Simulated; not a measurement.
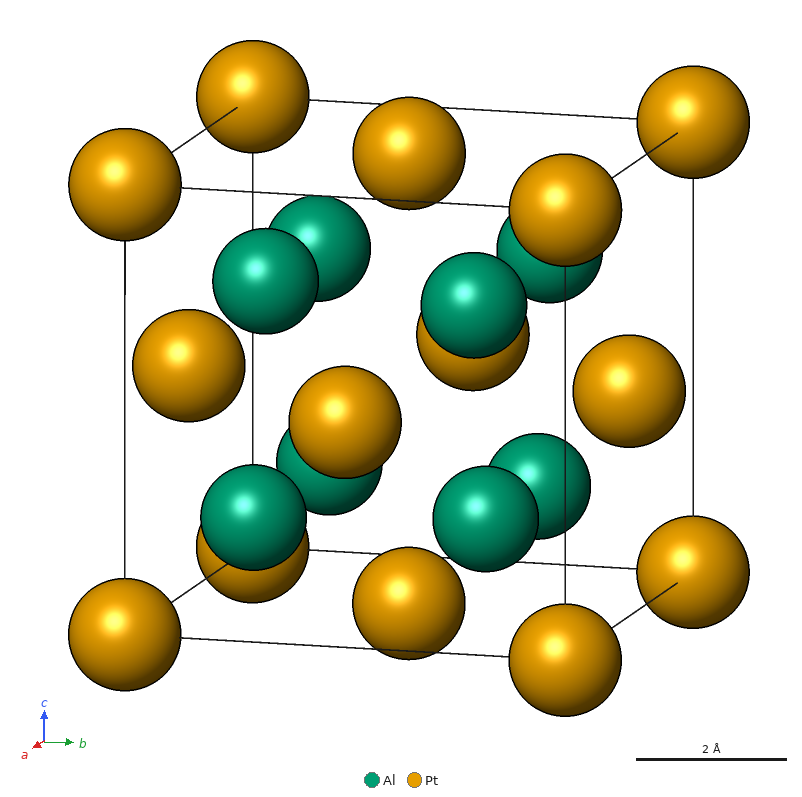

The image is a spheres-only drawing of a crystal, viewed slightly off an axis. The lines enclose the drawn cell (a repeat of the simulation cell); boundary atoms appear with their images.

The box has a = 6.13 Å, b = 6.12 Å, c = 6.12 Å, α = 89.98°, β = 90.11°, γ = 89.80°.

Which compound is drawn?

Al2Pt. The cell holds 8 Al, 4 Pt, counting shared atoms by their share.

Which symmetric structure lies closest to this one?

It is a distorted form of a face-centred cubic structure, space group Fm-3m (No. 225) within 0.60 Å: fluorite (CaF₂ type).

Note that this is a known structure type with the cell strained and the atoms shaken on purpose, and that it hasn't been relaxed. The program was used for an electronic-structure calculation on it.

At this level of theory the run's own cell isn't at rest (force components up to 0.8 eV/Å), so its distances can differ from those at equilibrium, the more so the softer the solid.

Cost: the run behind this (3 atoms in its input) took 52 s on 2 threads (processor not recorded). The program was a development build.
